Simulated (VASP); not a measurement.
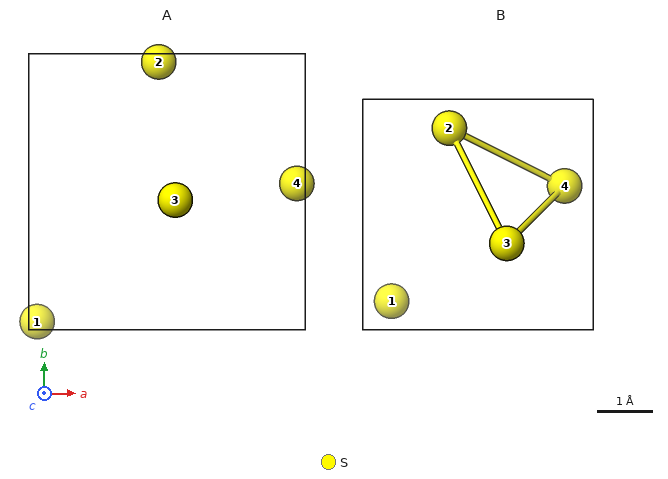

Two geometries of solid S (a generated structure, set up in P2_13), drawn at one scale. One is the start of a relaxation, the other its converged end. Style: ball-and-stick. Shown: the cell of the calculation, along the c axis.

All numbers below come from Kohn-Sham DFT of a periodic cell, PBE, VASP PAW PBE potentials, recommended in VASP 6.6.1. Set-up: plane-wave cutoff 600 eV; k-point mesh 4 × 4 × 4; occupations gaussian; smearing width 0.1 eV; no spin polarisation.

> Which of the two is the end point?

Structure B is the relaxed one. The run lets cell and atoms move. Over 16 geometry steps the energy falls by 5.757 eV per cell of the calculation. Largest force component: 0.49 eV/Å at the start, 0.0038 eV/Å at the end. The pressure goes from −10.36 to −0.08 GPa. The largest moves relative to the cell, 0.69 Å, are those of S1, S2, S3 and S4. S2 goes along [−1 −1 1]. Cell: a = b = c 5.049 → 4.212 Å (−16.6 %). Volume −42.0 %. Some distances before and after: S1–S2 3.377 → 2.579 Å. The space group (tolerance 0.01 Å) goes from P2_13 (No. 198) to P4_332 (No. 212). At step 2 the optimiser overshot: the energy rose above the start, and later steps came back. The volume changes by over a tenth within one run on a fixed set of plane waves, so the end point should be relaxed again from the new cell. It ran on 1 thread of Intel(R) Xeon(R) Platinum 8488C (Sapphire Rapids), on a shared host.

The PBE cell relaxation behind this (4 atoms in its input) needed 4.5 min of wall time on one MPI rank of Intel Xeon Platinum 8488C (Sapphire Rapids). The command was `mpirun -np 1 vasp_std > vasp.out`. The machine was shared with other jobs, which can slow a run.
